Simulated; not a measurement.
**Run report: Ta, geometry relaxation (part 2 of 2)**

The same run, continued: Ta (R-3m, 3 atoms in the cell); DFT PBE, scalar-relativistic, plane waves, PAW, no spin polarisation; cutoff 420 eV, 18×18×7 k-mesh, Gaussian smearing of 0.1 eV. The structure was built on a prototype by a generator; it need not be a known phase. It belongs to a series of runs on one base structure; here: stacking ABC.

Geometry of the input (Å; fractional positions):
```
2.9003  0.0000  0.0000
-1.4501  2.5117  0.0000
0.0000  0.0000  7.7138
Ta 0.0000  0.0000  0.0000
Ta 0.3333  0.6667  0.3333
Ta 0.6667  0.3333  0.6667
```

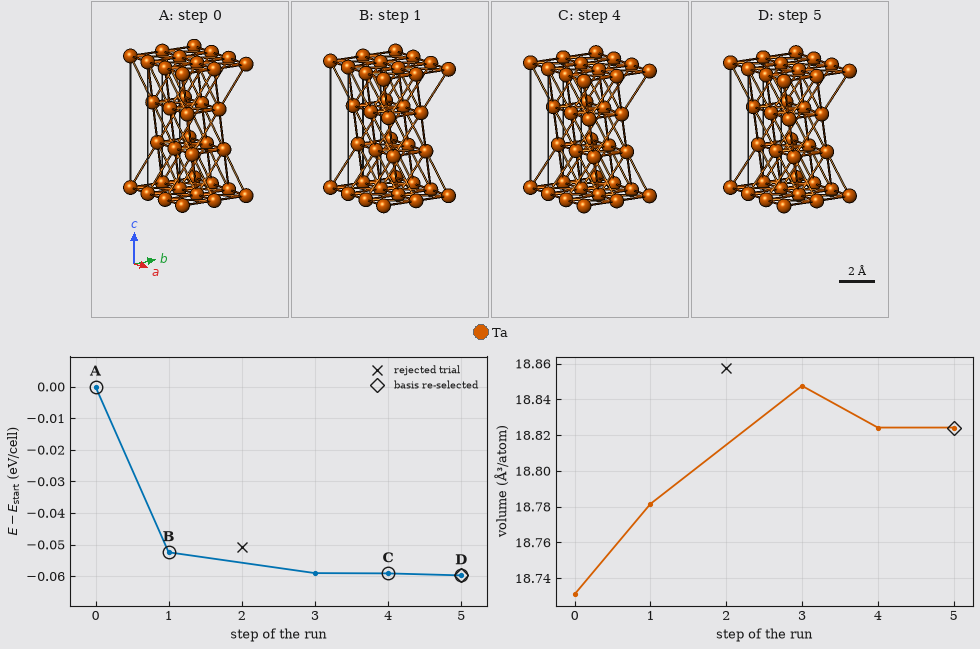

Frames of the relaxation (ball-and-stick view of the cell of the calculation, repeated 3 × 2 × 1, seen slightly off an axis) above the curves, on which the letters mark them (the first geometry is step 0 here and step 1 in the log).

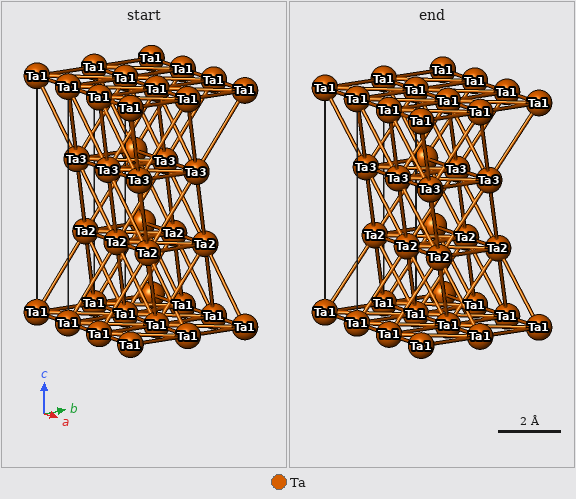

Before (left) and after (right) the relaxation, at one scale (ball-and-stick view of the cell of the calculation, repeated 3 × 2 × 1, seen slightly off an axis). The atoms keep their places relative to the cell (all moves are under 0.005 Å). Cell: a = b 2.900 → 2.985 Å (+2.9 %), c 7.714 → 7.319 Å (−5.1 %). Volume +0.5 %. Distances before and after: Ta1–Ta1 2.900 → 2.985 Å, Ta1–Ta2 3.068 → 2.987 Å. The space group (tolerance 0.01 Å) goes from R-3m (No. 166) to Fm-3m (No. 225). After 4 geometry steps the energy has fallen by 59.1 meV per cell of the calculation. All forces vanish by symmetry, so only the cell relaxes. The pressure goes from 0.74 to 0.03 GPa. The line search rejected the trial step at point 2 (counted from 0) and went back. A last SCF at the same geometry on a re-selected plane-wave basis shifts the energy by −0.6 meV per cell of the calculation. (Atoms are counted from 1 in the order of the input.)

```
basis re-selected at this cell: Δ(F+E_penalty+E_count) = -6.356e-4 eV, ΔP = +0.012 GPa vs the last step (what re-selecting the basis moved, of the pressure what is left beyond the Pulay correction that the steps carried, after the strain that the cell walked since its last selection, with what the two solves' SCF thresholds leave and, on support functions, any second-order correction that the steps lacked; it is no measure of the basis error at this ecutwfc). The dense FFT grid was sized anew with the basis: this SCF ran on 20×20×50 points, the steps before it on 20×20×54, so part of this shift can come from that change (see relax.cell in the input reference). This SCF's stress stands 3.96e-2 GPa from its target on what of the cell is left free (relax.cell.stress_tol is 5.00e-2 GPa) and its largest allowed force component is 3.23e-27 eV/Å (relax.f_tol is 1.00e-2 eV/Å): within both
SCF converged after 4 iterations
Free energy (F): -29796.040198 eV
Harris-Foulkes:  -29796.040198 eV  (|F-HF|=1.46e-11)
Internal energy: -29796.021382 eV  (E = F + TS)
E sigma→0 (E₀):  -29796.030790 eV
Entropy (-TS):   -0.018816 eV (-6.272 meV/atom)
Fermi energy:    18.092930 eV
--- Per-component energies (eV) ---
  E_band       = -346.856598
  E_kinetic    = 1094.254683
  E_local      = -1717.039898  (includes V_loc(G=0)·N_el)
  E_nonlocal   = 42.459907
  E_hartree    = 590.730201
  E_xc         = -654.124727
  E_vxc        = -610.421640  (∫ρ·V_xc dr)
  E_paw        = -25188.942611  (= ΣΔE_a)
  E_vpaw       = -337.570665  (= ΣTr[D̂ρ^β])
  E_aug_tail   = 0.000506  (compensation charges beyond the density's cutoff)
  E_ewald      = -3963.359443
  E_smearing   = -0.018816  (= −TS)
  E_closure    = 0.000000  (closes the sum)
  Σ components = -29796.040198   (vs F -29796.040198, Δ=0.00e0)
--- Forces (eV/Å), atoms counted from 1 ---
  atom   1  Ta    -0.00000000     0.00000000     0.00000000
  atom   2  Ta     0.00000000     0.00000000     0.00000000
  atom   3  Ta     0.00000000    -0.00000000     0.00000000
  max |Σ_I F_I| component: 4.85e-27 eV/Å
--- Stress (GPa, compression-positive) ---
        0.039552       0.000000       0.000000
        0.000000       0.039552       0.000000
        0.000000       0.000000      -0.000093
  P = ⅓ Tr σ = 0.0263 GPa (0.263 kbar)
--- Band table (eV; the first three rows and the last of 229) ---
  k-point 0: bands = ["-49.4863", "-49.4211", "-49.4211", "-16.2630", "-16.2630", "-15.5941", "-15.5941", "-15.5941", "-15.5941", "-15.4950", "-15.4933", "-15.4933", "9.9881", "12.9635", "12.9635", "17.5376", "17.5376", "18.5272", "18.5455", "18.5455", "18.6778", "18.6778", "18.6778", "18.6778"]
  k-point 1: bands = ["-49.4843", "-49.4333", "-49.4110", "-16.3756", "-16.1268", "-15.6095", "-15.6095", "-15.5757", "-15.5757", "-15.5190", "-15.4964", "-15.4964", "10.0788", "12.4916", "13.2674", "17.3712", "17.9182", "18.4470", "18.5151", "18.5151", "18.5892", "18.5892", "18.8462", "18.8462"]
  k-point 2: bands = ["-49.4788", "-49.4462", "-49.4036", "-16.4557", "-15.9781", "-15.6206", "-15.6206", "-15.5882", "-15.5559", "-15.5559", "-15.5052", "-15.5052", "10.3443", "11.9076", "13.4211", "17.4282", "18.2304", "18.3798", "18.3920", "18.3920", "18.7082", "18.7082", "18.9645", "18.9645"]
  k-point 228: bands = ["-49.3771", "-49.3771", "-49.3771", "-16.2765", "-16.2765", "-16.2765", "-16.0338", "-16.0338", "-16.0338", "-15.7729", "-15.7729", "-15.7729", "15.7553", "15.7553", "15.7553", "15.9236", "15.9236", "15.9236", "17.3972", "17.3972", "17.3972", "20.2733", "20.2733", "20.2733"]
--- Relaxed structure (5 steps of the walk, 4 accepted, 1 SCFs on fresh bases) ---
  F+E_penalty+E_count = -29796.04019825 eV   max|allowed force component| = 3.235e-27 eV/Å   (the final SCF, on the basis selected at the relaxed cell)
  cell:  # Å, volume = 56.4727 Å³
    - [2.9848398191893803, -2.5925816216065208e-33, -1.349762806748895e-32]
    - [-1.4924199095946902, 2.584947109645354, -2.064318763921295e-32]
    - [-5.796430999612691e-32, -6.48176065224464e-32, 7.319241815977835]
  atoms:
    - { symbol: Ta, position: [-2.8166310510165147e-36, -5.690905006195478e-36, -7.260469906280938e-36] }
    - { symbol: Ta, position: [0.33333333333333337, 0.6666666666666667, 0.33333333333333326] }
    - { symbol: Ta, position: [0.6666666666666666, 0.33333333333333337, 0.6666666666666665] }
--- Löwdin populations: 3 sites ---
  site symbol       q [e]
     0     Ta     12.8877
     1     Ta     12.8877
     2     Ta     12.8877
  spilling = 0.008640 (of n_electrons = 39.000000)
```

File populations.tsv
```
# site	symbol	l	j	q
# orbitals = lowdin
# n_electrons = 39.000000
# spilling = 0.008640
0	Ta	0_5S	-	1.955617
0	Ta	0_6S	-	0.890779
0	Ta	1_5P	-	5.983964
0	Ta	2_5D	-	4.057322
1	Ta	0_5S	-	1.955617
1	Ta	0_6S	-	0.890779
1	Ta	1_5P	-	5.983964
1	Ta	2_5D	-	4.057322
2	Ta	0_5S	-	1.955617
2	Ta	0_6S	-	0.890779
2	Ta	1_5P	-	5.983964
2	Ta	2_5D	-	4.057322
```

Trajectory as extended XYZ (Å, eV, eV/Å), 6 frames, from step=1 to step=6
```
3
Lattice="2.9003 0.0000 0.0000 -1.4501 2.5117 0.0000 0.0000 0.0000 7.7138" Properties=species:S:1:pos:R:3:forces:R:3 step=1 energy=-29795.98046 pressure_GPa=0.74
Ta    0.0000    0.0000    0.0000    0.0000   0.0000   0.0000
Ta    0.0000    1.6745    2.5713    0.0000   0.0000   0.0000
Ta    1.4501    0.8372    5.1425    0.0000   0.0000   0.0000
3
Lattice="2.9610 0.0000 0.0000 -1.4805 2.5643 0.0000 0.0000 0.0000 7.4206" Properties=species:S:1:pos:R:3:forces:R:3 step=2 energy=-29796.03289 pressure_GPa=0.40
Ta    0.0000    0.0000    0.0000    0.0000   0.0000   0.0000
Ta    0.0000    1.7095    2.4735    0.0000   0.0000   0.0000
Ta    1.4805    0.8548    4.9471    0.0000   0.0000   0.0000
3
Lattice="3.0104 0.0000 0.0000 -1.5052 2.6071 0.0000 0.0000 0.0000 7.2083" Properties=species:S:1:pos:R:3:forces:R:3 step=3 energy=-29796.03127 pressure_GPa=-0.38 accepted=F
Ta    0.0000    0.0000    0.0000    0.0000   0.0000   0.0000
Ta    0.0000    1.7380    2.4028    0.0000   0.0000   0.0000
Ta    1.5052    0.8690    4.8055    0.0000   0.0000   0.0000
3
Lattice="2.9850 0.0000 0.0000 -1.4925 2.5851 0.0000 0.0000 0.0000 7.3277" Properties=species:S:1:pos:R:3:forces:R:3 step=4 energy=-29796.03948 pressure_GPa=-0.22
Ta    0.0000    0.0000    0.0000    0.0000   0.0000   0.0000
Ta    0.0000    1.7234    2.4426    0.0000   0.0000   0.0000
Ta    1.4925    0.8617    4.8851    0.0000   0.0000   0.0000
3
Lattice="2.9848 0.0000 0.0000 -1.4924 2.5849 0.0000 0.0000 0.0000 7.3192" Properties=species:S:1:pos:R:3:forces:R:3 step=5 energy=-29796.03956 pressure_GPa=0.01
Ta    0.0000    0.0000    0.0000    0.0000   0.0000   0.0000
Ta    0.0000    1.7233    2.4397    0.0000   0.0000   0.0000
Ta    1.4924    0.8616    4.8795    0.0000   0.0000   0.0000
3
Lattice="2.9848 0.0000 0.0000 -1.4924 2.5849 0.0000 0.0000 0.0000 7.3192" Properties=species:S:1:pos:R:3:forces:R:3 step=6 energy=-29796.04020 pressure_GPa=0.03
Ta    0.0000    0.0000    0.0000    0.0000   0.0000   0.0000
Ta    0.0000    1.7233    2.4397    0.0000   0.0000   0.0000
Ta    1.4924    0.8616    4.8795    0.0000   0.0000   0.0000
```

Summary

- outcome: converged
- space group (tolerance 0.01 Å): R-3m (166) → Fm-3m (225)
- electrons treated: 39
- free energy: −29796.0402 eV
- Fermi energy: 18.093 eV
- gap on the k-point mesh: none (metallic)
- pressure: 0.03 GPa
- final volume: 56.47 Å³
- largest force (length of the vector) at the end: under 0.001 eV/Å
- final cell: a = 2.985 Å, b = 2.985 Å, c = 7.319 Å, α = 90.00°, β = 90.00°, γ = 120.00°
- hardware: 1 thread of Intel Xeon @ 2.50GHz (Skylake/Cascade Lake), 189 GiB of memory available, shared host
- wall time: 4 min
- peak memory: 0.53 GiB

Notes

Spin–orbit coupling is left out, which matters for Ta.
